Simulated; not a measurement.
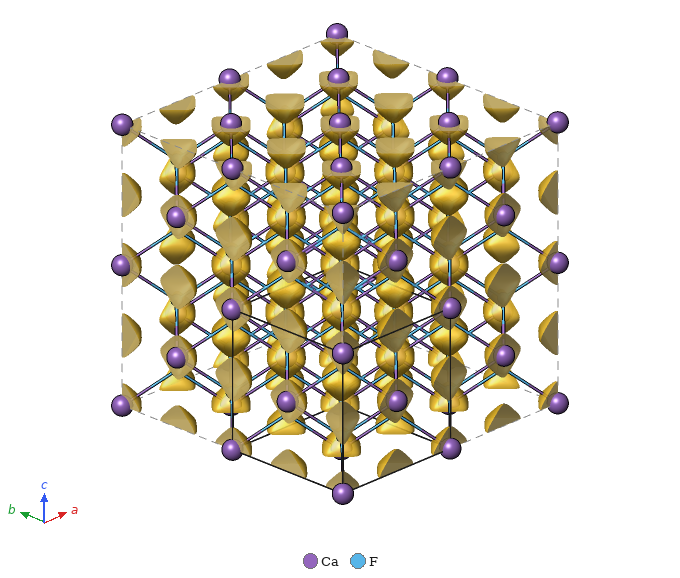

Bond-valence mismatch map for Ca2+ in CaF$_{2}$ (Fm-3m): the yellow surface encloses the points where |V − 2| < 0.8 v.u. (2×2×2 cells, view from a free direction). Pale faces close the region where the drawn box cuts it.

At each point the valence sum V of a Ca2+ ion is computed from the anions within 5 Å (s = exp((R0 − d)/b), R0 fitted to published crystal structures with b = 0.37 Å; R0: Ca2+–F 1.845 Å). The other Ca2+ ions are ignored. This is an empirical screen for pathways, not an energy calculation.

Source of the atomic positions: the input geometry of an electronic-structure calculation (not necessarily at equilibrium).

```
Ca F
1.0
     5.50099    0.00000    0.00000
     0.00000    5.50099    0.00000
     0.00000    0.00000    5.50099
Ca F
4 8
Direct
  0.00000 0.00000 0.00000
  0.00000 0.50000 0.50000
  0.50000 0.00000 0.50000
  0.50000 0.50000 0.00000
  0.25000 0.75000 0.75000
  0.25000 0.25000 0.75000
  0.25000 0.25000 0.25000
  0.25000 0.75000 0.25000
  0.75000 0.75000 0.25000
  0.75000 0.25000 0.25000
  0.75000 0.25000 0.75000
  0.75000 0.75000 0.75000
```

How are the low-mismatch regions connected (counting the regions that come within 0.6 Å of a Ca site)?

Answer. No path at this level: the regions are isolated pockets that do not connect across cells.

At which mismatch do paths open?

Answer. From a mismatch of about 1.20 v.u. the regions form a three-dimensional network. These are grid estimates, good to about 0.1 v.u.

What is the valence sum at the Ca sites themselves?

Answer. 1.89 v.u., against the formal 2.

Time and hardware: the PBE single point behind this (3 atoms in its input) took 0.92 s on 4 threads of Intel Xeon at 2.5 GHz (Skylake/Cascade Lake), with a peak memory of 0.31 GiB. Launch command: `dft run input.yaml --threads 4 --pin off --max-ram 7168MiB --backend cpu --events-out ev --progress --plain --runs-dir out`. The host was shared, and the program was a development build.
